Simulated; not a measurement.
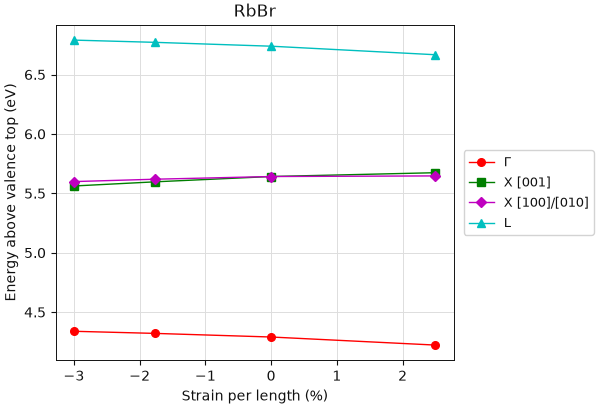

Lowest conduction level at each named k point, counted from the valence-band top at Γ. The names follow the standardised cell of this lattice; in reduced coordinates of the cell that was run, L is (0.5, 0.5, 0.5).

System: rocksalt RbBr, space group Fm-3m, 2 atoms in the primitive cell, relaxed with r2SCAN; unstrained, cubic a = 6.922 Å. The cell is strained along z with the other two lengths held; symmetry fixes the atoms. Points keep the names and reduced coordinates of the unstrained primitive cell. Computed with an electronic-structure code: PBE, built-in PAW set, no spin polarisation, no spin-orbit coupling, 6×6×6 k mesh, 420 eV cutoff.

> How does each level move from −3 % to +2.5 %?

Γ falls by 0.12 eV, X [001] rises by 0.11 eV, X [100]/[010] rises by 0.05 eV and L falls by 0.12 eV.

> How fast do the levels move with strain?

Straight lines through the points have slopes of −21 at Γ, +20 at X [001], +9 at X [100]/[010] and −22 at L (meV for each 1 % of strain).

> Which of these conduction levels is lowest, and does that change?

The lowest is the one at Γ, over the whole range, so among these points the gap stays direct.

The values:
| strain | Γ (eV) | X [001] (eV) | X [100]/[010] (eV) | L (eV) |
| --- | --- | --- | --- | --- |
| −3 % | 4.34 | 5.56 | 5.60 | 6.79 |
| −1.76 % | 4.32 | 5.60 | 5.62 | 6.77 |
| 0 % | 4.29 | 5.64 | 5.64 | 6.74 |
| +2.5 % | 4.22 | 5.67 | 5.65 | 6.67 |

The strain splits the threefold valence top at Γ, and levels count from its highest part. Spin-orbit coupling is left out, which matters for Br. LDA, GGA and most meta-GGA functionals understate gaps.

Timing: 4 timed runs behind this (PBE single point; inputs of 2 atoms) needed 0.84 to 3 s of wall time each, on 2 to 4 threads (processor not recorded). Launch command of the longest: `dft run input.yaml --threads 2 --pin off --max-ram 2211MiB --backend cpu --events-out ev --progress --plain --runs-dir out`. The program was a development build.
